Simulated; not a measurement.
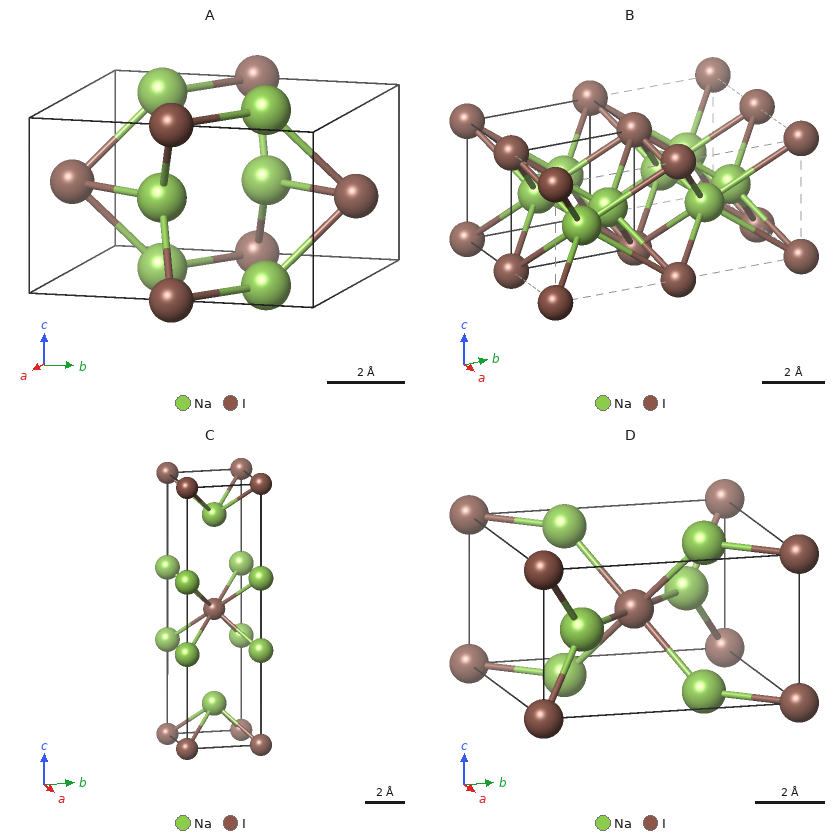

Four structures of Na$_{2}$I, each relaxed to rest (conventional cells in solid outline, small ones repeated, each panel with its own scale). Method: DFT PBE, scalar-relativistic, plane waves, PAW, without spin polarisation.

Give the type and space group of each panel.

A: 6 atoms a cell on a primitive tetragonal lattice, P4_2/m; B: AlB₂ type, P6/mmm; C: 6 atoms a cell on a body-centred tetragonal lattice, I4/mmm; D: 6 atoms a cell on a primitive tetragonal lattice, P4_2/mnm.

Rank them by energy, lowest first.

A, then C (+43 meV/atom), D (+103 meV/atom) and B (+278 meV/atom), energies at zero smearing.

Collect the results in a table.

| panel | structure | E − E(lowest) (meV/atom) | volume (Å³/atom) | gap (eV) |
| --- | --- | --- | --- | --- |
| A | P4_2/m | 0 | 46.3 | metal |
| C | I4/mmm | 43 | 37.6 | metal |
| D | P4_2/mnm | 103 | 45.7 | metal |
| B | P6/mmm | 278 | 36.4 | metal |

Some of these may be structure types tried for this composition rather than known phases, and the most stable form need not be among them. Gaps are taken on the k-mesh, the band path or extra points of each run.

Cost: 4 timed runs behind this (PBE cell relaxation; inputs of 3 to 6 atoms) took 69 s to 2.5 min of wall time each, on one thread of Intel Xeon Platinum 8259CL (Skylake/Cascade Lake) or Intel Xeon Platinum 8488C (Sapphire Rapids). The hosts were shared, and the program was a development build.
